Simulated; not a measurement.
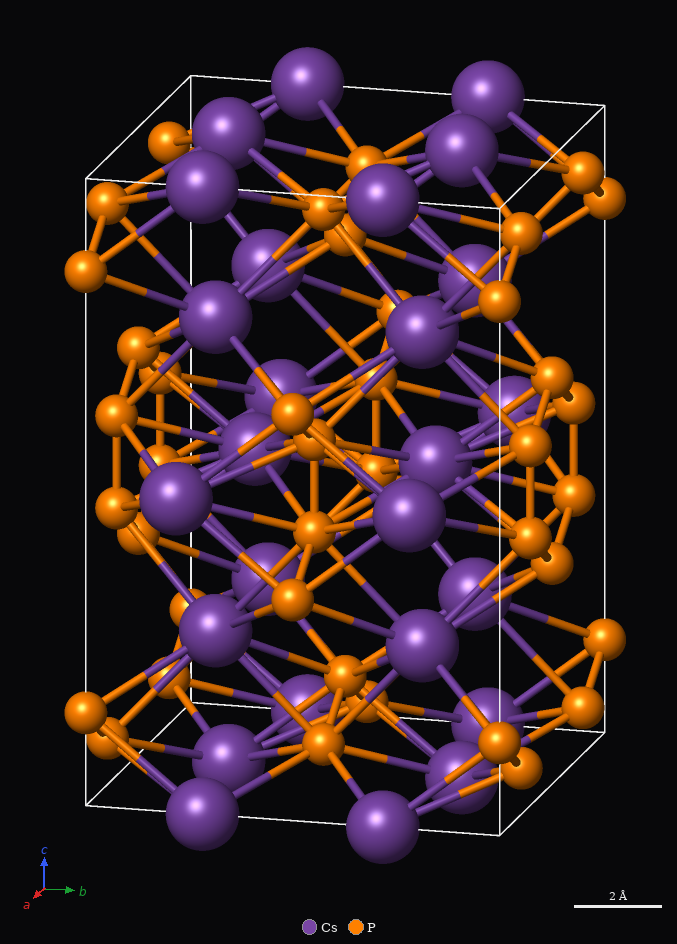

Crystal structure, ball-and-stick style, seen slightly off an axis. The frame is the conventional unit cell; atoms at its boundary are shown with their periodic copies. Cell: a = 9.30 Å, b = 9.95 Å, c = 15.10 Å, α = 90.00°, β = 90.00°, γ = 90.00°.

Provenance: a generated cell, made by putting these elements into a known structure type (the compound may or may not exist in this form); not relaxed. It was the input of a calculation with the program.

Summary of the structure:

The structure is one of Cs2P3. It is face-centred orthorhombic, space group Fmmm (No. 69). Atoms per cell: 40 (16 Cs, 24 P). About every P there are six Cs and two P (about 3.6 to 3.7 Å to Cs, 2.2 Å to P). Cs takes two kinds of site: 8h with ten P at about 3.6 to 3.7 Å; 8f with eight P at about 3.7 Å. With all bonds counted the structure is a three-dimensional framework. Leaving out the bonds to Cs, what remains is separate P6 groups.

Computational set-up: DFT, PAW plane waves, PBE, 420 eV cutoff, k-points about 0.25 Å⁻¹ apart, Gaussian smearing of 0.054 eV, no spin polarisation.

Predict the gap.

A semiconductor at this level, with a gap of 0.70 eV on the k-mesh.

Predict the Bader charges.

Cs +0.73 e; P -0.49 e.

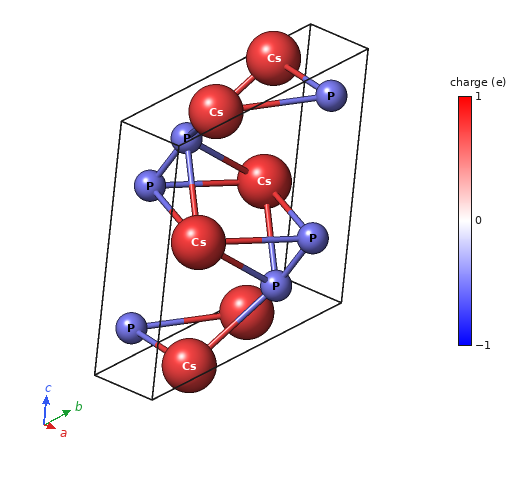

The atoms coloured by those charges. The run's cell of 10 atoms is drawn, so axes and origin can differ from the first picture.

Is the structure relaxed at this level of theory?

No. The largest force is 0.74 eV/Å, on P. The pressure is -0.1 GPa, close to zero. The stress isn't hydrostatic: its largest component is 1.4 GPa in size.
